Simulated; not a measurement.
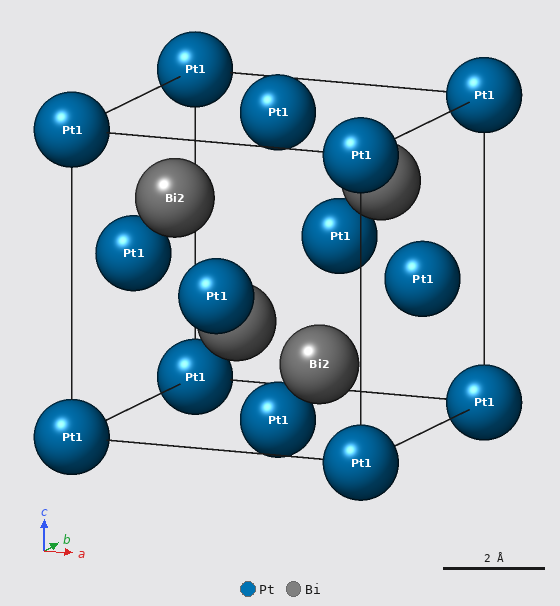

Reference structure: a crystal of BiPt (built on the zincblende type). A spheres-only model of the conventional cell (4 times the calculation's cell), seen slightly off an axis. Lengths and directions refer to the drawn axes.

The calculation used an electronic-structure code, DFT PBE, scalar-relativistic, plane waves, PAW. Settings: plane-wave cutoff 420 eV; k-point mesh 10 × 10 × 10; occupations gaussian; smearing width 0.05 eV; no spin polarisation.

The variant: The cell is strained by +1.0 % along [1 1 0], −1.0 % along [1 −1 0], none along the third axis (volume 0.0 %), the atoms keeping their fractional coordinates. No relaxation follows.

> What does the calculation give for the changed structure?

Near-neighbour distances before and after: Bi–Pt 2.703 → 2.685 to 2.721 Å. The space group (tolerance 0.01 Å) goes from F-43m (No. 216) to Imm2 (No. 44). The energy rises by 1.1 meV per atom. Pressure: 0.0 GPa before, 0.0 GPa after. The principal stresses (compression positive) are 0.7 GPa along [1 −1 0], −0.6 GPa along [1 1 0], none along the third axis. The largest forces, 0.21 eV/Å, act on Pt1 and Bi2; on Pt1 it points along −c. Both are metals.

Of two timed runs behind this (PBE single point; inputs of 2 atoms), the shorter took 2.2 s of wall time and the longer 7 s, on 2 threads of Arm Neoverse V2. Launch command: `dft run input.yaml --threads 2 --pin off --max-ram 2662MiB --backend cpu --events-out ev --progress --plain --runs-dir out`. The hosts were shared, and the program was a development build.
